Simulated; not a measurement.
```xyz
3
Lattice="3.3790 0.0000 0.0000 -1.6895 2.9263 0.0000 0.0000 0.0000 29.8967" Properties=species:S:1:pos:R:3 pbc="T T T"
Ta    0.0000    0.0000    9.0001
S     0.0000    1.9509    7.4676
S     1.6895    0.9754   10.5326
```

A structure generated by program, which may or may not match a known phase; computed without spin polarisation.

All numbers below come from DFT PBE, scalar-relativistic, plane waves, PAW.

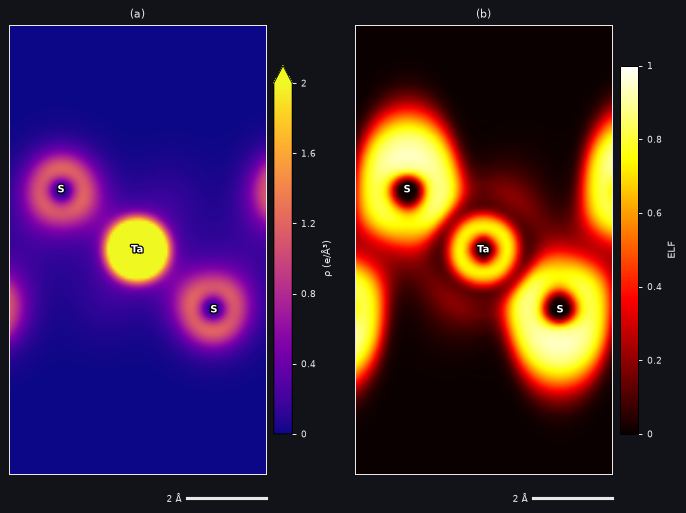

TaS2. (a) valence pseudo-density; (b) ELF on the (110) plane of the calculation cell, a cut from vacuum to vacuum.

In a PAW calculation such maps are meaningful between the atoms, not at the nuclei.

Interpret the plot.

Answer. The section cuts through Ta and S sites. Ta–S (2.48 Å): the density is about 0.52 e/Å³ at the midpoint; the ELF peaks at about 0.85 in the valence shell of S, 0.8 Å from its nucleus, and is about 0.40 at the midpoint. The density dies away to nearly zero in the vacuum. The features right at Ta lie inside the PAW spheres, where the map follows smoothed inner orbitals and isn't to be read closely.

Does the calculation make it a metal, or give it a gap?

Answer. It has no gap at the Fermi level in this calculation.

Timing: the PBE cell relaxation behind this (3 atoms in its input) needed 56 s of wall time on one thread of Arm Neoverse V2, with a peak memory of 0.56 GiB. Launch command: `dft run input.yaml --threads 1 --pin off --max-ram 2048MiB --backend cpu --events-out ev --progress --plain --runs-dir out`. The host was shared with other jobs. The program was a development build.
